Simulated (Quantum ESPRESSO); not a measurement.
**A series of single points on WSi₂**

System: WSi₂ (Fm-3m, 3 atoms in the cell).
Method: Kohn-Sham DFT of a periodic cell, PBE, SSSP 1.3 efficiency PBE, no spin polarisation (Quantum ESPRESSO 7.5).

The 7 runs differ only in the geometry, by an even scaling of the cell at fixed fractional positions. The structure was made by swapping elements on the sites of another compound; it need not be a known phase.

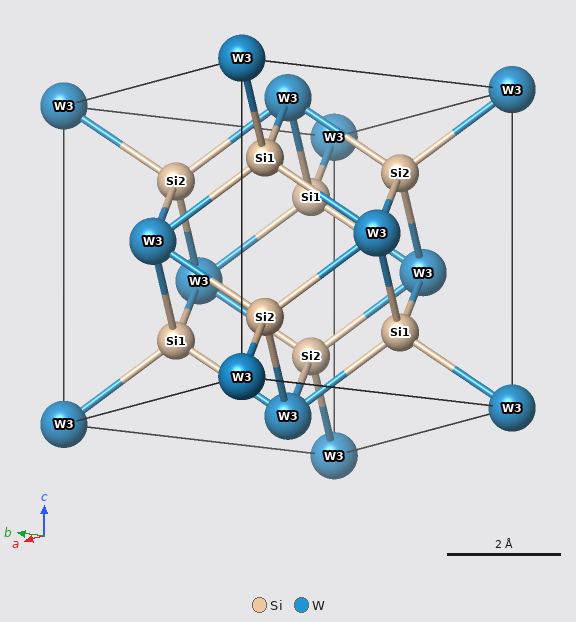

Figure 1. The structure of run 4 (ball-and-stick view of the cell 4 times as large as that of the calculation, set on its symmetry axes, seen at an oblique angle; atoms are numbered from 1 in the order of the input).

## Input of run 4
```
&CONTROL
  calculation = 'scf'
  prefix = 'pwscf'
  outdir = './tmp'
  pseudo_dir = './pseudo'
  tprnfor = .true.
  tstress = .true.
  disk_io = 'low'
/
&SYSTEM
  ibrav = 0
  nat = 3
  ntyp = 2
  ecutwfc = 55
  ecutrho = 440
  nbnd = 18
  occupations = 'smearing'
  smearing = 'fd'
  degauss = 0.00367493
/
&ELECTRONS
  conv_thr = 6d-10
  electron_maxstep = 120
  mixing_beta = 0.5
/
ATOMIC_SPECIES
Si    28.0850 Si.pbe-n-rrkjus_psl.1.0.0.UPF
W    183.8400 W_pbe_v1.2.uspp.F.UPF
CELL_PARAMETERS angstrom
   0.0000000000    2.8741980800    2.8741980800
   2.8741980800    0.0000000000    2.8741980800
   2.8741980800    2.8741980800    0.0000000000
ATOMIC_POSITIONS crystal
Si     0.2500000000    0.2500000000    0.2500000000
Si     0.7500000000    0.7500000000    0.7500000000
W      0.0000000000    0.0000000000    0.0000000000
K_POINTS automatic
8 8 8 0 0 0
```

## File pp_density.in of run 4
```
&INPUTPP
  prefix = 'pwscf'
  outdir = './tmp'
  filplot = 'density.dat'
  plot_num = 0
/
&PLOT
  nfile = 1
  filepp(1) = 'density.dat'
  iflag = 3
  output_format = 6
  fileout = 'density.cube'
/
```

## File pp_potential.in of run 4
```
&INPUTPP
  prefix = 'pwscf'
  outdir = './tmp'
  filplot = 'potential.dat'
  plot_num = 11
/
&PLOT
  nfile = 1
  filepp(1) = 'potential.dat'
  iflag = 3
  output_format = 6
  fileout = 'potential.cube'
/
```

Command:
```bash
OMP_NUM_THREADS=1 pw.x -in pw.in > pw.out
OMP_NUM_THREADS=1 pp.x -in pp_density.in > pp_density.out
OMP_NUM_THREADS=1 pp.x -in pp_potential.in > pp_potential.out
```

Run 5 has the same physical settings and fractional positions; its lattice vectors (Å) are:
```
   0.000000    2.893233    2.893233
   2.893233    0.000000    2.893233
   2.893233    2.893233    0.000000
```

## Results, with one run withheld

```tsv
run	volume per atom (Å³)	free energy per atom, from the lowest run given (meV)	pressure (GPa)
1	14.879	146.15	24.87
2	15.196	101.91	19.94
3	15.513	66.91	15.52
4	15.829	40.07	11.69
5	16.146	?	?
6	16.462	7.07	5.09
7	16.779	0.00	2.06
```

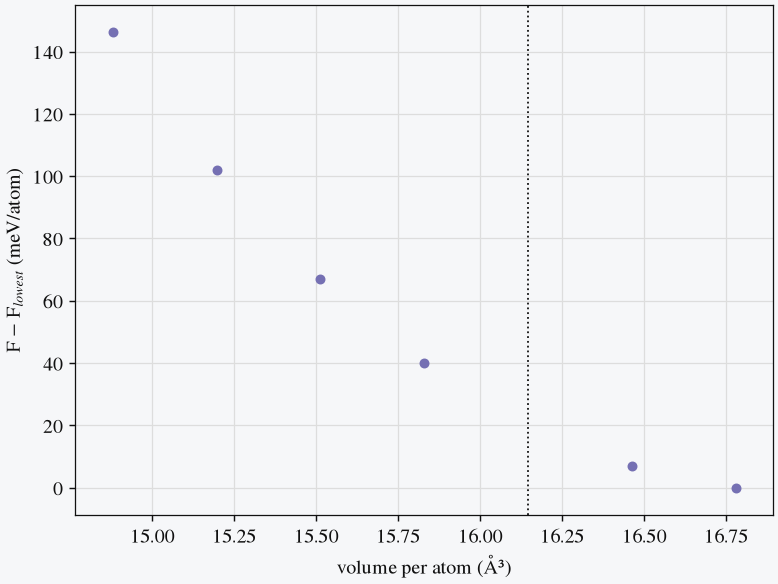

Figure 2. Free energy per atom of the runs given; the dotted line marks run 5.

Estimate the energy of run 5 from the others.

A cubic polynomial in V^(−2/3) (the Birch–Murnaghan form), fitted to the 6 runs given, misses them by at most 0.10 meV per atom. With x = V^(−2/3) − 0.15913 Å⁻², it reads F = 45.736 + 11712 x + 7.2888e+05 x² + 1.1867e+06 x³ (meV per atom). At run 5 it gives 20.27 meV per atom, and the run itself gives 20.32. The slope of the fit gives a pressure −dF/dV of 8.24 GPa there, and the run prints 8.30 GPa. The two needn't agree exactly: the fit is approximate, and the printed stress carries an error of its own. The fit has no minimum inside this range.

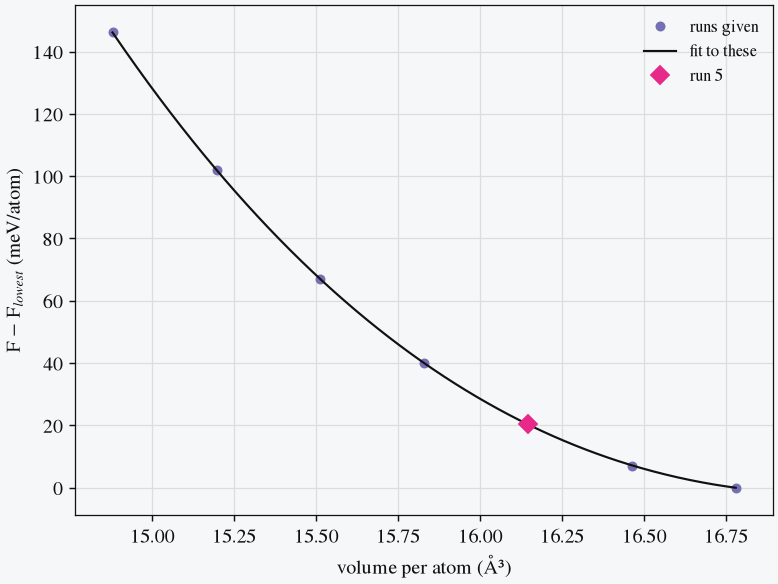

Figure 3. The fit and the withheld run.

## Some lines of the output (run 5)
```
[...]
     number of k points=    29  Fermi-Dirac smearing, width (Ry)=  0.0037
     total energy              =    -181.86125882 Ry
     total energy              =    -181.86128753 Ry
     total energy              =    -181.86284952 Ry
     total energy              =    -181.86353906 Ry
     total energy              =    -181.86356043 Ry
     total energy              =    -181.86356511 Ry
     total energy              =    -181.86356522 Ry
     total energy              =    -181.86356521 Ry
     the Fermi energy is    13.1010 ev
!    total energy              =    -181.86356522 Ry
     The total energy is F=E-TS. E is the sum of the following terms:
     Computing stress (Cartesian axis) and pressure
          total   stress  (Ry/bohr**3)                   (kbar)     P=       82.99
```

Notes on the run: negative rho. Spin–orbit coupling is left out, which matters for W.

Run times: 7 timed runs behind this (PBE single point; inputs of 3 atoms) needed 34 to 49 s of wall time each (median 39 s), on one thread of Arm Neoverse V2. The hosts were shared with other jobs.
